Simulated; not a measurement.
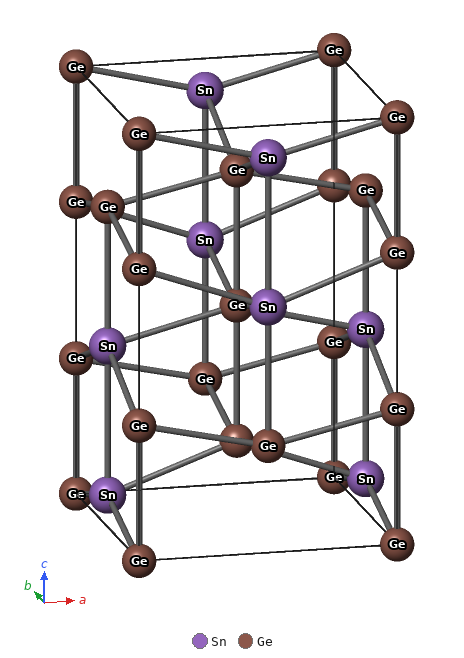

This ball-and-stick model is shown slightly off an axis. The outline marks the conventional unit cell. Cell: a = 5.44 Å, b = 5.44 Å, c = 9.06 Å, α = 90.00°, β = 90.00°, γ = 90.00°.

The structure was taken from a structure type filled with these elements by a generator (whether the compound takes this form wasn't checked). Earlier steps of the study may have refined or changed the cell and positions. It went into a calculation with the program.

**What structure is drawn here?**

The stoichiometry is SnGe$_{2}$. The atoms follow space group I-4m2 (No. 119); the Bravais lattice is body-centred tetragonal. Cell content 4 Sn, 8 Ge; Z = 4. Counting atoms within bonding range gives coordination numbers of Sn 6 and Ge 5 to 6 (mean 5.5).

Level of theory: DFT PBE, scalar-relativistic, plane waves, PAW. Settings were a basis cut at 420 eV, k-points about 0.16 Å⁻¹ apart, Gaussian smearing of 0.1 eV, no spin polarisation.

**Metal or not?**

No gap: in this calculation bands cross the Fermi level.

**What charge does Bader's analysis assign to each element?**

Sn +0.27 e; Ge -0.22 to -0.08 e.

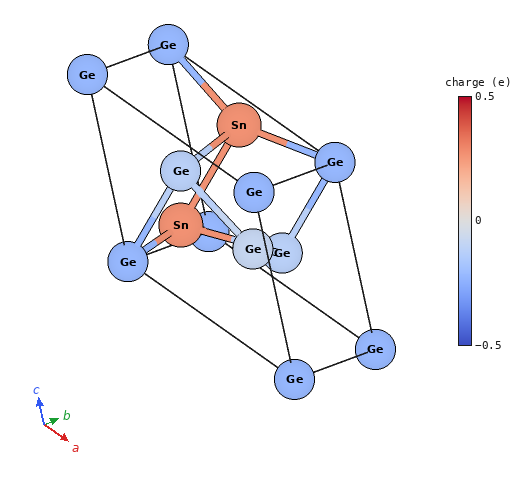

The atoms coloured by those charges. The run's cell of 6 atoms is drawn in a reduced setting, so axes and origin can differ from the first picture.

**Does this geometry sit at a stationary point of the energy?**

Yes. All forces vanish to within 0.01 eV/Å. The pressure is 0.0 GPa, close to zero.

Cost: the PBE single point behind this (6 atoms in its input) took 9.1 min (wall time) on one thread of Intel Xeon at 2.5 GHz (Skylake/Cascade Lake), with a peak memory of 1.1 GiB. Launch command: `dft run input.yaml --threads 1 --pin off --max-ram 2560MiB --backend cpu --events-out ev --progress --plain --runs-dir out`. The host was shared with other jobs. The program was a development build.
